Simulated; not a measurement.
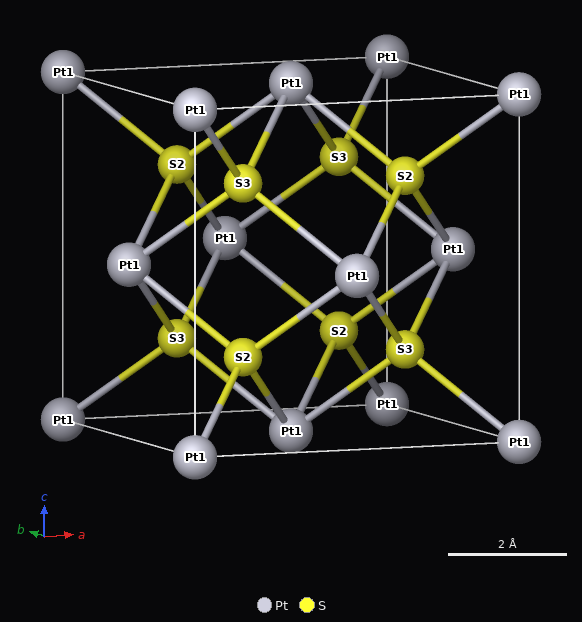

*The input geometry (ball-and-stick view of the cell 4 times as large as that of the calculation, set on its symmetry axes, seen slightly off an axis; atoms are numbered from 1 in the order of the input). An atom can appear more than once, as a periodic image.*

**PtS2: Wannier-function calculation**

System: PtS2 (3 atoms in the cell).
Method: maximally localised Wannier functions of PBE bands, plane waves, PAW, no spin polarisation.

The structure was built on a prototype by a generator. The geometry comes from this level: r2SCAN. It belongs to a series of runs on one base structure; here: anion s p. Figures and captions count atoms from 1; the log counts them from 0 in places.

What the program printed:
```
scf.n_extra_bands = 6 over 15 filled bands (N_el = 30.0): the run solves 21 bands
Engine: dft, aarch64-unknown-linux-gnu
Pseudopotentials: kind: paw
Pseudopotential: Pt, paw, valence charge 18, recommended cutoff 420 eV (normal), Pt.paw
Pseudopotential: S, paw, valence charge 6, recommended cutoff 420 eV (normal), S.paw
Functional definition: PBE
  parameter kappa = 0.804
  parameter beta = 0.06672455060314922
  exchange = pbe_x(kappa = kappa, mu = beta*pi^2/3)
  correlation = pbe_c(beta = beta)
Crystal: 3 atoms, lattice volume = 52.703 Å³
Basis set: ecut = 420 eV, 965 PW (Γ)
Bands: 21, of which v1, the nominal top of the filled ones, is band 15 counted from 1 (14 counted from 0)
Symmetry: 48 space group operations
Space group: Fm-3m (ITA 225), of the structure as read, at distance tolerance 3.7e-5 Å
k-points: 16 of 216
Non-local potential: Pt, projectors of the file, l = 0: 3, l = 1: 2, l = 2: 2, l = 3: 1
Non-local potential: S, projectors of the file, l = 0: 2, l = 1: 2, l = 2: 2
PAW form: soft (Blöchl's): semilocal exchange-correlation on the pseudo side does not see the compensation charge
PAW one-centre angular grid: Pt, 590 points (default); XC on 64 Gauss nodes
PAW one-centre angular grid: S, 110 points (default); XC on 64 Gauss nodes
Initial density: superposition of atomic densities (neutral atoms: chi_scale 0, normalization atom), corrected by the library's trained network
Initial wavefunctions: pseudopotential atomic-orbital guess
Functional: x = pbe(κ = 0.804, μ = 0.2195149727645171), c = pbe(β = 0.06672455060314922)
SCF iter   1: F=—  HF=-14326.384554 eV  |F-HF|=—  |Δ(HF+E_count)|=         —  Δρ=7.72e-3  dr2=1.98e-2  ethr=1.77e-3  ⟨swp⟩=6.1  Hψ=1703  notcnv=0  defer=1
preconditioner: auto → LDOS  [insulator: Δε(μ)=0.245 eV  Ē_g=10.440 eV  σ=0.020 eV  W_gap=0.76  n_scr=14 (ndim 8)  ℏωp=24.0 eV  f_vac=0.032  D(μ)=1.58/eV (n_scr^D=14)  ε∞_Penn≈6.3  β→1.0]
SCF iter   2: F=—  HF=-14326.382413 eV  |F-HF|=—  |Δ(HF+E_count)|=   2.14e-3  Δρ=2.38e-3  dr2=2.84e-3  ethr=6.61e-5  ⟨swp⟩=2.1  Hψ=702  notcnv=0  defer=7
SCF iter   3: F=—  HF=-14326.381785 eV  |F-HF|=—  |Δ(HF+E_count)|=   6.28e-4  Δρ=5.35e-4  dr2=1.65e-4  ethr=9.45e-6  ⟨swp⟩=2.0  Hψ=639  notcnv=0  defer=7
SCF iter   4: F=—  HF=-14326.381752 eV  |F-HF|=—  |Δ(HF+E_count)|=   3.34e-5  Δρ=7.19e-5  dr2=2.96e-6  ethr=5.49e-7  ⟨swp⟩=2.4  Hψ=474  notcnv=0  defer=7
SCF iter   5: F=—  HF=-14326.381754 eV  |F-HF|=—  |Δ(HF+E_count)|=   2.58e-6  Δρ=4.42e-6  dr2=1.11e-8  ethr=9.86e-9  ⟨swp⟩=2.3  Hψ=509  notcnv=0  defer=7
SCF iter   6: F=-14326.381754 eV  HF=-14326.381754 eV  |F-HF|=2.91e-11  |Δ(HF+E_count)|=   1.45e-8  Δρ=5.64e-7  dr2=7.92e-11  ethr=3.71e-11  ⟨swp⟩=2.9  Hψ=1050  notcnv=0
SCF 1 converged in 6 iterations: F = -14326.381754 eV  dr2 = 7.92e-11
  greatest PAW one-centre occupation: 1.000 electrons in one spin orbital (limit 2), on the Pt atom at site 0 (counted from 0), in its partial waves of l = 0
```

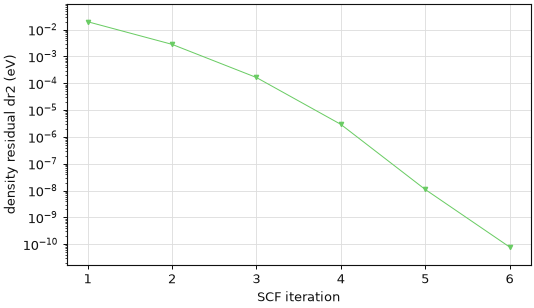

*Convergence of the self-consistent field: density residual dr2 against the SCF iteration.*

The residual falls at every step.

```
NSCF: frozen V_eff on 62 k-points
NSCF: frozen V_eff on 19 k-points
the Wannier pass solved 19 of the 216 points of its mesh, and has the states at the others by symmetry: states obtained by the crystal's operations at points that were solved too leave a residual of 4.96e-13 eV (read by the count's bands and the next), within 4.17e-6 eV
NSCF: frozen V_eff on 19 k-points
the Wannier pass solved 19 of the 216 points of its mesh, and has the states at the others by symmetry: states obtained by the crystal's operations at points that were solved too leave a residual of 6.79e-13 eV (read by the count's bands and the next), within 4.17e-6 eV
SCF converged after 6 iterations
Free energy (F): -14326.381754 eV
Harris-Foulkes:  -14326.381754 eV  (|F-HF|=2.91e-11)
Internal energy: -14326.379507 eV  (E = F + TS)
E sigma→0 (E₀):  -14326.380631 eV
Entropy (-TS):   -0.002247 eV (-0.749 meV/atom)
Fermi energy:    12.521701 eV
--- Per-component energies (eV) ---
  E_band       = -282.937057
  E_kinetic    = 845.815116
  E_local      = -2610.294249  (includes V_loc(G=0)·N_el)
  E_nonlocal   = 258.717646
  E_hartree    = 997.753303
  E_xc         = -454.080860
  E_vxc        = -475.260869  (∫ρ·V_xc dr)
  E_paw        = -10653.884103  (= ΣΔE_a)
  E_vpaw       = -297.421783  (= ΣTr[D̂ρ^β])
  E_aug_tail   = 0.000207  (compensation charges beyond the density's cutoff)
  E_ewald      = -2710.406567
  E_smearing   = -0.002247  (= −TS)
  E_closure    = 0.000000  (closes the sum)
  Σ components = -14326.381754   (vs F -14326.381754, Δ=0.00e0)
--- Band table (eV; the first three rows and the last of 16) ---
  k-point 0: bands = ["-87.1469", "-41.3522", "-41.3522", "-41.3522", "-3.6904", "0.8208", "5.2001", "5.2001", "5.2001", "8.3611", "8.3611", "10.9789", "10.9789", "10.9789", "12.9152", "12.9152", "12.9152", "15.4138", "16.0685", "16.0685", "16.0685"]
  k-point 1: bands = ["-87.1469", "-41.3529", "-41.3523", "-41.3523", "-3.4264", "0.2982", "5.3674", "5.3674", "6.0239", "8.1752", "8.1752", "9.5186", "10.6711", "10.6711", "12.1458", "12.7727", "12.7727", "15.8232", "16.9106", "16.9106", "17.7091"]
  k-point 2: bands = ["-87.1469", "-41.3543", "-41.3526", "-41.3526", "-2.7142", "-0.6616", "5.7329", "5.7329", "7.5392", "7.6456", "8.0454", "8.0454", "9.6460", "9.6460", "10.9878", "12.8645", "12.8645", "16.6158", "18.7355", "18.7355", "19.4760"]
  k-point 15: bands = ["-87.1469", "-41.3546", "-41.3537", "-41.3533", "-1.6410", "-1.2208", "4.2519", "5.6055", "6.9165", "7.3862", "7.5222", "8.7490", "9.3292", "10.5075", "12.1396", "12.3014", "13.9931", "15.4789", "18.7841", "19.9380", "21.2326"]
Wannier search: line search 1 of at most 3000: gauge-dependent spread (as the search counts it) 3.9638675 Å², largest recent change 3.4e-1 Å² and fall left 4.3e-4 Å² against conv_tol 1.0e-8 Å², 0 stops escaped
```

File rho_z.tsv:
```
# z_ang	rho[e/angstrom^3]
# format = dft-planar-average/11
# lattice	0.000000000	2.975793551	2.975793551
# lattice	2.975793551	0.000000000	2.975793551
# lattice	2.975793551	2.975793551	0.000000000
# sites	3
# site	78	0.000000000	0.000000000	0.000000000
# site	16	1.487896775	1.487896775	1.487896775
# site	16	4.463690326	4.463690326	4.463690326
0.000000	1.201586e0
0.140280	1.178386e0
0.280561	1.107474e0
0.420841	9.904775e-1
0.561121	8.411373e-1
0.701401	6.844863e-1
0.841682	5.461042e-1
0.981962	4.423322e-1
1.122242	3.752045e-1
1.262522	3.345299e-1
1.402803	3.074182e-1
1.543083	2.851103e-1
1.683363	2.634657e-1
1.823643	2.429162e-1
1.963924	2.275797e-1
2.104204	2.218763e-1
2.244484	2.275797e-1
2.384764	2.429162e-1
2.525045	2.634657e-1
2.665325	2.851103e-1
2.805605	3.074182e-1
2.945885	3.345299e-1
3.086166	3.752045e-1
3.226446	4.423322e-1
3.366726	5.461042e-1
3.507006	6.844863e-1
3.647287	8.411373e-1
3.787567	9.904775e-1
3.927847	1.107474e0
4.068127	1.178386e0
```

File v_z.tsv:
```
# z_ang	v_es[eV]	v_tot[eV]
# format = dft-planar-average/11
# xc	pbe
# density_cutoff_ev	1680
# datasets	Pt=:simpson_from_first_knot:soft	S=:simpson_from_first_knot:soft
# lattice	0.000000000	2.975793551	2.975793551
# lattice	2.975793551	0.000000000	2.975793551
# lattice	2.975793551	2.975793551	0.000000000
# sites	3
# site	78	0.000000000	0.000000000	0.000000000
# site	16	1.487896775	1.487896775	1.487896775
# site	16	4.463690326	4.463690326	4.463690326
0.000000	5.154018e-2	-1.361359e1
0.140280	3.359725e-2	-1.358355e1
0.280561	8.497181e-2	-1.337894e1
0.420841	4.086907e-1	-1.279910e1
0.561121	1.170958e0	-1.171946e1
0.701401	2.380435e0	-1.015267e1
0.841682	3.855496e0	-8.258089e0
0.981962	5.322637e0	-6.307908e0
1.122242	6.556760e0	-4.535361e0
1.262522	7.509194e0	-3.015539e0
1.402803	8.343148e0	-1.667458e0
1.543083	9.250847e0	-3.364780e-1
1.683363	1.029111e1	1.061474e0
1.823643	1.135150e1	2.402436e0
1.963924	1.217655e1	3.403340e0
2.104204	1.249567e1	3.782976e0
2.244484	1.217655e1	3.403340e0
2.384764	1.135150e1	2.402436e0
2.525045	1.029111e1	1.061474e0
2.665325	9.250847e0	-3.364780e-1
2.805605	8.343148e0	-1.667458e0
2.945885	7.509194e0	-3.015539e0
3.086166	6.556760e0	-4.535361e0
3.226446	5.322637e0	-6.307908e0
3.366726	3.855496e0	-8.258089e0
3.507006	2.380435e0	-1.015267e1
3.647287	1.170958e0	-1.171946e1
3.787567	4.086907e-1	-1.279910e1
3.927847	8.497181e-2	-1.337894e1
4.068127	3.359725e-2	-1.358355e1
```

File wannier.spreads.toml:
```
omega_i_ang2 = 16.146431081802234
omega_d_ang2 = 0.026952653391908984
omega_od_ang2 = 1.868881398423279
omega_total_ang2 = 18.042265133617423
least_projectability = 0.8126591837787692
b_vectors_match_mmn = true
n_iter = 26
converged = true
rejected_fitted_steps = 0

[[wannier]]
r = [1.1782119786131842, 1.7975816224272183, 1.7975815565844746]
spread = 2.2552830748138994

[[wannier]]
r = [1.797581483757579, 1.1782118778340818, 1.7975815927068346]
spread = 2.2552830768686887

[[wannier]]
r = [4.154005384050005, 4.773375022846797, 4.1540055404999]
spread = 2.255283078299378

[[wannier]]
r = [4.773375022515697, 4.77337522920105, 4.7733751348590205]
spread = 2.2552831220512957

[[wannier]]
r = [1.7975816668727824, 1.7975815272363524, 1.1782120194194046]
spread = 2.2552831448804618

[[wannier]]
r = [4.773375228911165, 4.154005645886504, 4.1540055116515475]
spread = 2.2552831486219276

[[wannier]]
r = [4.154005667632109, 4.154005404909793, 4.773375118018248]
spread = 2.2552832180704527

[[wannier]]
r = [1.1782119713710266, 1.1782120725892085, 1.17821192998264]
spread = 2.255283270011069

[[curvature_check]]
after_line_search = 9
omega_tilde_before_ang2 = 3.962745587163864
krylov_steps = 78
lowest_ritz_value_ang2 = -2.2541625709409336
residual_ang2 = 2.5207006883513534e-18
settled = true
first_negative_step = 3
curvature_along_ang2 = -1.6127621788124311
angle_rad = 1.2645607148377194
omega_tilde_after_ang2 = 2.7405561909840968
outcome = "escaped"

[[curvature_check]]
after_line_search = 26
omega_tilde_before_ang2 = 1.895834051815188
krylov_steps = 21
lowest_ritz_value_ang2 = 0.36231409236356066
residual_ang2 = 4.517000328276306e-9
settled = true
outcome = "no-negative-curvature"
```

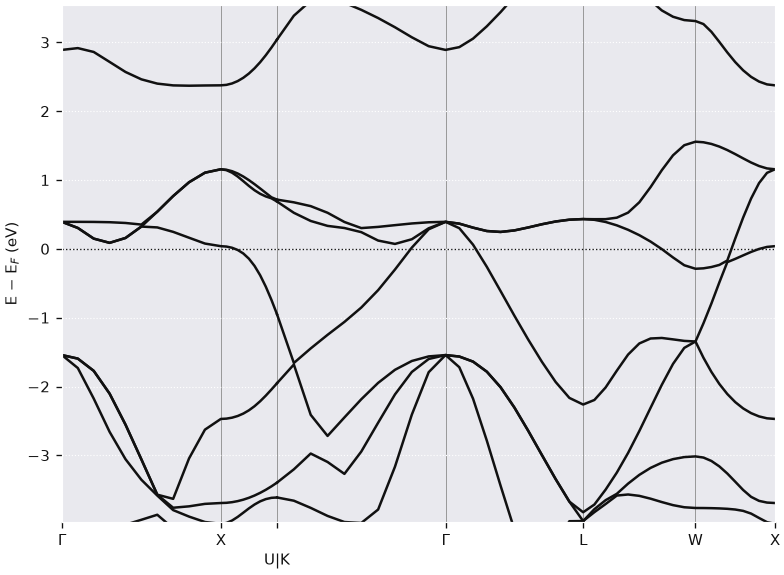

*Band structure along Γ–X–U|K–Γ–L–W–X, with energies from the Fermi level.*

Bands cross the Fermi level: a metal at this level of theory.

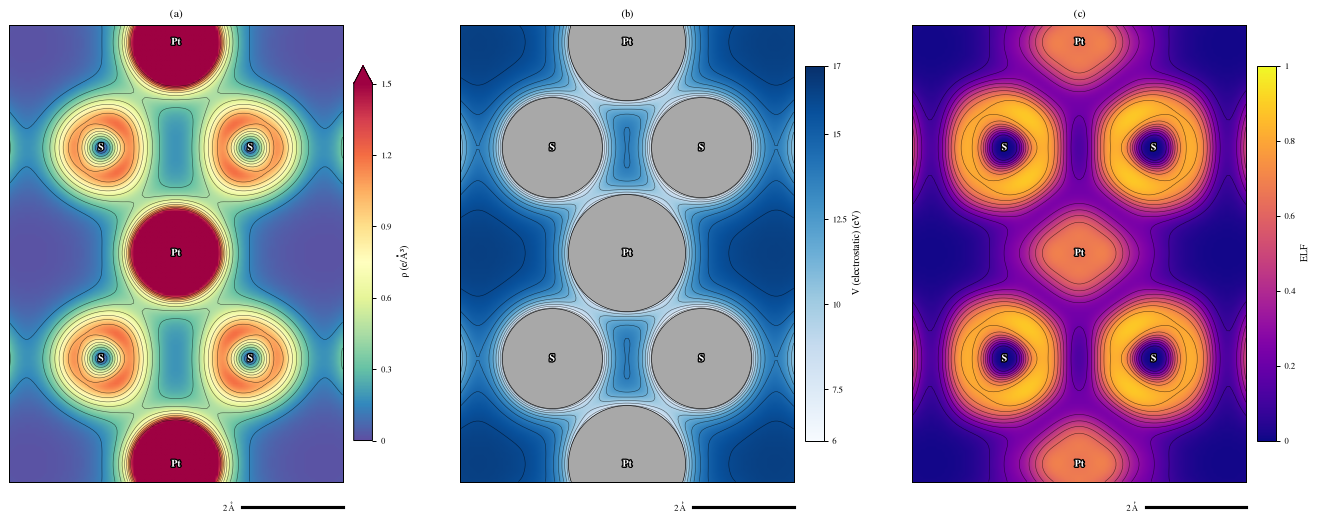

*(a) valence pseudo-density; (b) electrostatic potential (local pseudopotential plus Hartree) felt by an electron; (c) ELF on the (101) plane of the conventional cell. Grey discs, where drawn, cover atomic cores.*

The section cuts through Pt and S sites. Pt–S (2.58 Å): ρ is about 0.46 e/Å³ halfway; the ELF peaks at about 0.90 in the valence shell of S, 0.8 Å from its nucleus, and drops to about 0.25 between the two atoms. Away from the nuclei the density in this plane falls to 0.01 e/Å³ at its lowest. The strong features right at Pt lie inside the PAW spheres (semicore, d or f shells) and say nothing about bonding. Outside the cores the potential energy rises away from the atoms and is highest about 2.5 Å from the nearest atoms; outside the discs it spans about 10 eV, and its zero is arbitrary. The plotted fields are those of the smooth pseudo-waves, so they aren't physical inside the PAW spheres.

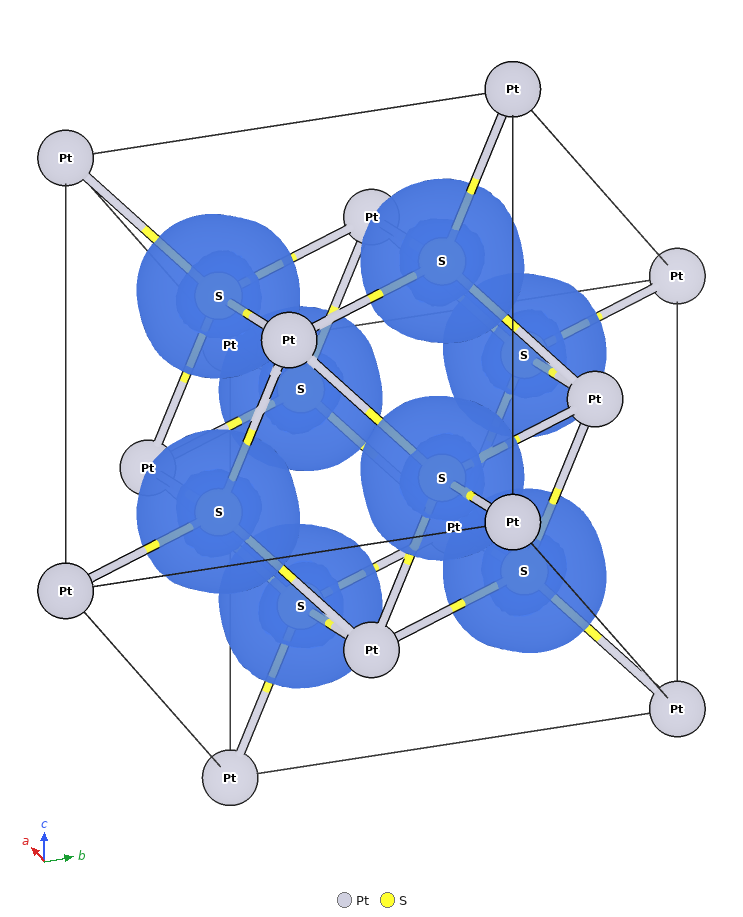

*Isosurface of the electron localisation function at 0.7 (blue), seen at an oblique angle. Core shells and regions of very low density are left out. Sticks mark near contacts. The outline is the cell set on symmetry axes.*

Values along some short contacts: Pt–S (2.58 Å): the ELF peaks at about 0.90 in the valence shell of S, 0.7 Å from its nucleus, and drops to about 0.25 between the two atoms.

This output came from the following input.

The input:
```yaml
crystal:
  lattice:
    - [0.0, 2.9757935506, 2.9757935506]
    - [2.9757935506, 0.0, 2.9757935506]
    - [2.9757935506, 2.9757935506, 0.0]
  atoms:
    - { symbol: Pt, position: [0.0, 0.0, 0.0] }
    - { symbol: S, position: [0.25, 0.25, 0.25] }
    - { symbol: S, position: [0.75, 0.75, 0.75] }
kpoints:
  mp_grid: { grid: [6, 6, 6] }
  band_path:
    path:
      - [[0.0, 0.0, 0.0], [0.5, -2.140341704783e-35, 0.5], [0.625, 0.25, 0.625]]
      - [[0.375, 0.375, 0.75], [0.0, 0.0, 0.0], [0.5, 0.5, 0.5], [0.5, 0.25, 0.75], [0.5, -2.140341704783e-35, 0.5]]
    npoints: 10
hamiltonian:
  xc: pbe
scf:
  occupations: { method: fermi_dirac, width: 0.02 }
  n_extra_bands: 6
output:
  forces: false
  stress: false
  eigenvalues: true
  wannier:
    kmesh: [6, 6, 6]
    projections: [{ species: S, l: s, shell: 3 }, { species: S, l: p, shell: 3 }]
    minimise: true
    write_hr: true
    conv_tol: 1.0e-08
    max_iter: 3000
  write_density: true
  write_potential: true
  elf: true
  volumetric_format: npy
```

File wannier.win:
```
! dft wannier90 interface
! projections by site (counted from 0) and shell: 1 3S, 2 3S, 1 3P, 2 3P
! states of the run's bands (counted from 1): 5-6, combinations of 7-17
! their least projectability: 0.8127
num_bands = 8
num_wann  = 8
num_iter  = 2000
conv_tol = 1e-8
conv_window = 5
guiding_centres = true
write_hr = true

begin unit_cell_cart
Ang
                      0.0             2.9757935506             2.9757935506
             2.9757935506                      0.0             2.9757935506
             2.9757935506             2.9757935506                      0.0
end unit_cell_cart

begin atoms_frac
Pt                       0.0                      0.0                      0.0
S                       0.25                     0.25                     0.25
S                       0.75                     0.75                     0.75
end atoms_frac

mp_grid = 6 6 6
```

Run as:
```bash
dft run input.yaml --threads 4 --pin off --max-ram 3686MiB --backend cpu --events-out ev --progress --plain --runs-dir out
```

Key numbers:

| quantity | value |
| --- | --- |
| outcome | converged |
| space group (tolerance 0.01 Å) | Fm-3m (225) |
| electrons treated | 30 |
| free energy | −14326.3818 eV |
| total spread of the Wannier functions | 18.042 Å² |
| Fermi energy | 12.522 eV |
| band gap | none (metallic) |
| hardware | 4 threads of Arm Neoverse V1, 24 GiB of memory available, shared host |
| wall time | 2.5 s (CPU time 8.4 s) |
| peak memory | 0.42 GiB |

Remarks:

Spin–orbit coupling is left out, which matters for Pt.
